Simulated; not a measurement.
# Band-structure calculation of ZnO (part 2 of 2)

Continued. System: ZnO (4 atoms in the cell). Method: DFT, r2SCANh, plane waves, PAW, no spin polarisation; cutoff 500 eV, 6×6×4 k-mesh, fixed occupations. The structure was built on a prototype by a generator. The geometry comes from this level: r2SCAN.

File bands.tsv, continued
```
0.000000	-19.539018	-18.823352	-6.227376	-6.227376	-6.177232	-6.021831	-6.021831	-5.807292	-5.045627	-5.045627	-4.841999	-4.841999	-4.516465	-0.840814	-0.840814	-0.087457	0.000000	0.000000	2.142589	6.915341	9.897398	14.835715	14.835715
1.121242	-18.859347	-18.639368	-6.370640	-6.037513	-5.955159	-5.517781	-5.475927	-5.400933	-4.999936	-4.879126	-4.794102	-4.714893	-4.102535	-3.712095	-2.983620	-2.382785	-1.366679	-0.887320	7.479426	8.344738	9.065406	10.481187	12.498133
1.768591	-18.696287	-18.696287	-6.236685	-5.809254	-5.809254	-5.382931	-5.149256	-5.149256	-5.108530	-4.988735	-4.849802	-4.849802	-4.036943	-3.784905	-3.784905	-2.043352	-2.043352	-1.832883	9.062652	9.579499	9.579499	9.694210	12.666908
3.196775	-19.190155	-19.190155	-6.328943	-6.328943	-6.149761	-6.149761	-6.149761	-6.149761	-4.923167	-4.923167	-4.923167	-4.923167	-2.376665	-2.376665	-0.416394	-0.416394	-0.416394	-0.416394	4.901830	4.901830	11.905691	11.905691	15.126713
4.318017	-18.741136	-18.741136	-6.469443	-6.469443	-5.714180	-5.714180	-5.595963	-5.595963	-4.855207	-4.855207	-4.760475	-4.760475	-4.083759	-4.083759	-1.594823	-1.594823	-1.448709	-1.448709	7.231849	7.231849	10.319290	10.319290	13.062050
4.965366	-18.686486	-18.686486	-6.107039	-6.107039	-5.948839	-5.948839	-5.387191	-5.387191	-5.040098	-5.040098	-4.519528	-4.519528	-3.983789	-3.983789	-2.867991	-2.867991	-1.311544	-1.311544	9.501705	9.501705	9.770564	9.770564	10.786032
```

File rho_z.tsv
```
# z_ang	rho[e/angstrom^3]
# format = dft-planar-average/11
# lattice	3.235340670	0.000000000	0.000000000
# lattice	-1.617670335	2.801887210	0.000000000
# lattice	0.000000000	0.000000000	5.210952259
# sites	4
# site	30	-0.000000000	1.867924807	-0.012233922
# site	30	1.617670335	0.933962404	2.593242208
# site	8	-0.000000000	1.867924807	1.966341019
# site	8	1.617670335	0.933962404	4.571817149
0.000000	1.946535e0
0.130274	1.582654e0
0.260548	1.008123e0
0.390821	5.582694e-1
0.521095	3.130231e-1
0.651369	1.970087e-1
0.781643	1.431224e-1
0.911917	1.248268e-1
1.042190	1.334549e-1
1.172464	1.673895e-1
1.302738	2.308372e-1
1.433012	3.354396e-1
1.563286	4.872029e-1
1.693559	6.647420e-1
1.823833	8.279532e-1
1.954107	9.491474e-1
2.084381	1.043167e0
2.214655	1.190422e0
2.344929	1.487630e0
2.475202	1.851149e0
2.605476	1.946535e0
2.735750	1.582654e0
2.866024	1.008123e0
2.996298	5.582694e-1
3.126571	3.130231e-1
3.256845	1.970087e-1
3.387119	1.431224e-1
3.517393	1.248268e-1
3.647667	1.334549e-1
3.777940	1.673895e-1
3.908214	2.308372e-1
4.038488	3.354396e-1
4.168762	4.872029e-1
4.299036	6.647420e-1
4.429309	8.279532e-1
4.559583	9.491474e-1
4.689857	1.043167e0
4.820131	1.190422e0
4.950405	1.487630e0
5.080678	1.851149e0
```

File v_z.tsv
```
# z_ang	v_es[eV]	v_tot[eV]
# format = dft-planar-average/11
# xc	r2scanh
# density_cutoff_ev	2000
# datasets	Zn=:simpson_from_first_knot:soft:fock:shift=0	O=:simpson_from_first_knot:soft:fock:shift=0
# lattice	3.235340670	0.000000000	0.000000000
# lattice	-1.617670335	2.801887210	0.000000000
# lattice	0.000000000	0.000000000	5.210952259
# sites	4
# site	30	-0.000000000	1.867924807	-0.012233922
# site	30	1.617670335	0.933962404	2.593242208
# site	8	-0.000000000	1.867924807	1.966341019
# site	8	1.617670335	0.933962404	4.571817149
0.000000	-5.544089e-1	-1.314936e1
0.130274	4.587955e-1	-1.128322e1
0.260548	1.421650e0	-9.340848e0
0.390821	2.785093e0	-6.742852e0
0.521095	4.411510e0	-3.941912e0
0.651369	6.242561e0	-1.174070e0
0.781643	8.062434e0	9.641327e-1
0.911917	9.521987e0	2.595979e0
1.042190	1.027946e1	3.363166e0
1.172464	1.056068e1	3.173861e0
1.302738	1.014290e1	2.101576e0
1.433012	8.622055e0	-3.583752e-1
1.563286	6.675680e0	-3.262764e0
1.693559	4.416830e0	-6.441941e0
1.823833	1.886345e0	-9.617603e0
1.954107	-3.517248e-1	-1.252301e1
2.084381	-1.859445e0	-1.465998e1
2.214655	-2.544437e0	-1.581991e1
2.344929	-2.494133e0	-1.590888e1
2.475202	-1.767332e0	-1.490643e1
2.605476	-5.544089e-1	-1.314936e1
2.735750	4.587955e-1	-1.128322e1
2.866024	1.421650e0	-9.340848e0
2.996298	2.785093e0	-6.742852e0
3.126571	4.411510e0	-3.941912e0
3.256845	6.242561e0	-1.174070e0
3.387119	8.062434e0	9.641327e-1
3.517393	9.521987e0	2.595979e0
3.647667	1.027946e1	3.363166e0
3.777940	1.056068e1	3.173861e0
3.908214	1.014290e1	2.101576e0
4.038488	8.622055e0	-3.583752e-1
4.168762	6.675680e0	-3.262764e0
4.299036	4.416830e0	-6.441941e0
4.429309	1.886345e0	-9.617603e0
4.559583	-3.517248e-1	-1.252301e1
4.689857	-1.859445e0	-1.465998e1
4.820131	-2.544437e0	-1.581991e1
4.950405	-2.494133e0	-1.590888e1
5.080678	-1.767332e0	-1.490643e1
```

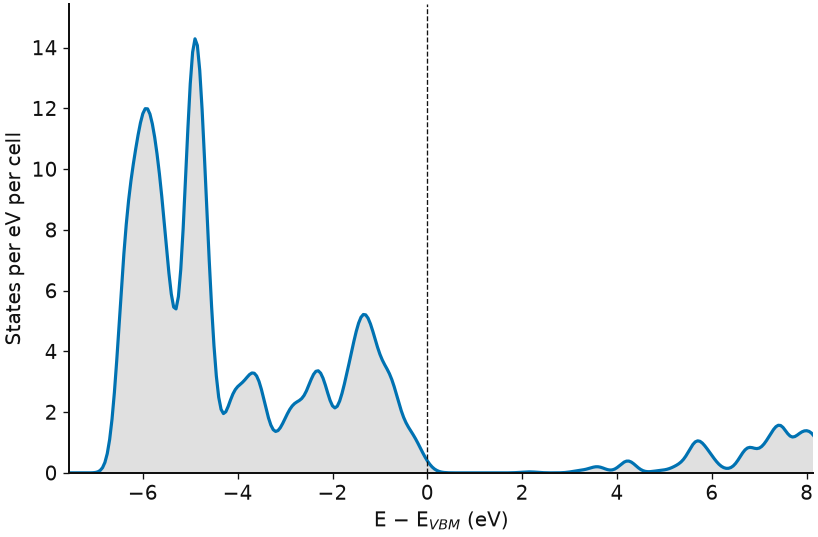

Density of states (the curve is built from the levels of the k mesh with Gaussians 0.4 eV wide, which also blur the band edges), with energies from the valence-band top. There is a gap of 2.14 eV on the k-point mesh. Small ripples come from the finite k-point mesh.

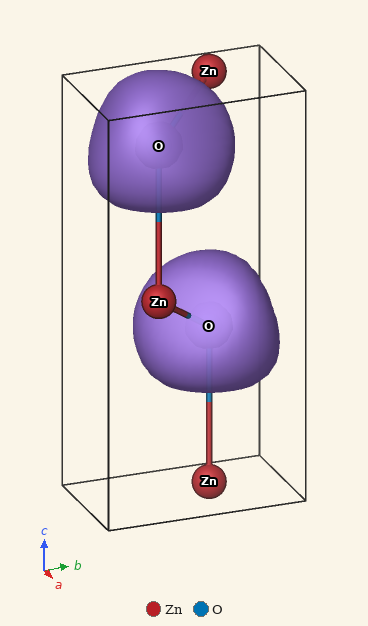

Isosurface of the electron localisation function at 0.6 (purple), seen slightly off an axis. Only the valence region is drawn (cores and ρ < 0.01 e/Å³ removed). Sticks mark near contacts. The outline is the cell set on symmetry axes. Values along some short contacts: Zn–O (1.97 Å): the ELF is about 0.25 at the midpoint. In a PAW calculation such maps are meaningful between the atoms, not at the nuclei.

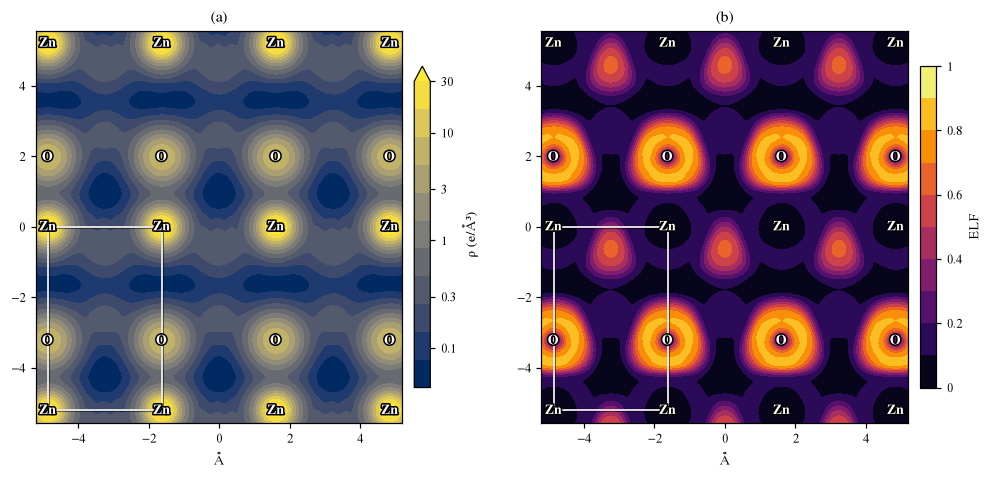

(a) valence pseudo-density; (b) electron localisation function on the (010) plane of the conventional cell. The section cuts through Zn and O sites. Zn–O (1.98 Å): ρ is about 0.59 e/Å³ halfway; the ELF is about 0.25 at the midpoint. Away from the nuclei the density in this plane falls to 0.04 e/Å³ at its lowest.

The run was set up as follows.

Input file
```yaml
crystal:
  lattice:
    - [3.2353406703, 1.0e-10, 0.0]
    - [-1.6176703352, 2.8018872104, 0.0]
    - [0.0, 0.0, 5.2109522595]
  atoms:
    - { symbol: Zn, position: [0.3333333333, 0.6666666667, -0.0023477325] }
    - { symbol: Zn, position: [0.6666666667, 0.3333333333, 0.4976522675] }
    - { symbol: O, position: [0.3333333333, 0.6666666667, 0.3773477325] }
    - { symbol: O, position: [0.6666666667, 0.3333333333, 0.8773477325] }
kpoints:
  mp_grid: { grid: [6, 6, 4] }
  band_path:
    path:
      - [0.0, 0.0, 0.0]
      - [0.5, 0.0, 0.0]
      - [0.3333333333, 0.3333333333, 0.0]
      - [0.0, 0.0, 0.5]
      - [0.5, 0.0, 0.5]
      - [0.3333333333, 0.3333333333, 0.5]
    npoints: 1
hamiltonian:
  xc: r2scanh
scf:
  occupations: { method: fixed }
  n_extra_bands: 5
output:
  forces: true
  stress: true
  eigenvalues: true
  write_density: true
  write_potential: true
  elf: true
  volumetric_format: npy
```

Launched with:
```bash
dft run input.yaml --threads 4 --pin off --max-ram 7372MiB --backend cpu --events-out ev --progress --plain --runs-dir out
```

Key numbers

| quantity | value |
| --- | --- |
| outcome | converged |
| space group (tolerance 0.01 Å) | P6₃mc (186) |
| electrons treated | 36 |
| free energy | −7788.3970 eV |
| Fermi energy | 6.334 eV |
| gap on the k-point mesh | 2.14 eV |
| pressure | −0.89 GPa |
| largest force (length of the vector) | 0.003 eV/Å |
| hardware | 4 threads of Arm Neoverse V1, 24 GiB of memory available, shared host |
| wall time | 48 s (CPU time 2.8 min) |
| peak memory | 1.6 GiB |

Notes

The program warns: the exchange loop's threshold is looser than advised for the stress; the SCF threshold is looser than advised for the printed stress.
